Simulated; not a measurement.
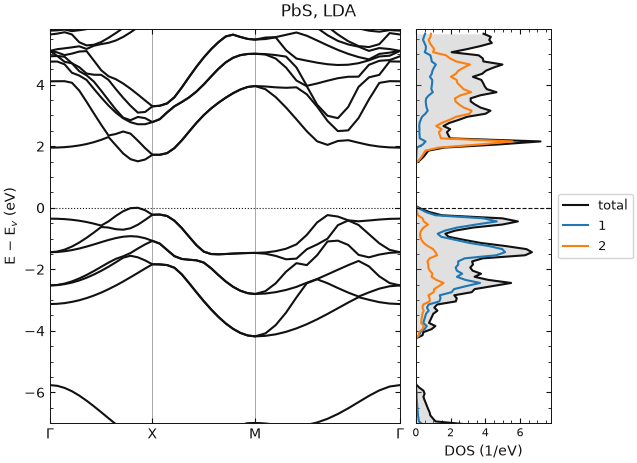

Band structure and density of states. Energies are counted from the top of the valence band. The partial curves are projected on Löwdin-orthogonalised atomic shells.

The material is PbS (sheet), 4 atoms in the cell.

Computed with an electronic-structure code: DFT LDA, scalar-relativistic, plane waves, PAW, no spin polarisation, 6×6×1 k mesh.

### Assign each number in the legend. The candidates: Pb 6p, S 3p.

1 is S 3p; 2 is Pb 6p.

### Read off the fundamental gap and say whether it is direct.

The material is gapped. The gap along this path is 1.51 eV and direct: both edges lie between Γ and X.

The structure is an invented one, so it need not be a known or stable phase. The atoms aren't at rest in this cell (largest force 0.4 eV/Å), so the relaxed material can differ. Spin-orbit coupling is left out, which matters for Pb.

The LDA single point behind this (4 atoms in its input) took 90 s on one thread of Intel Xeon Platinum 8259CL (Skylake/Cascade Lake), with a peak memory of 0.77 GiB. The host was shared, so the time is rough. The program was a development build.
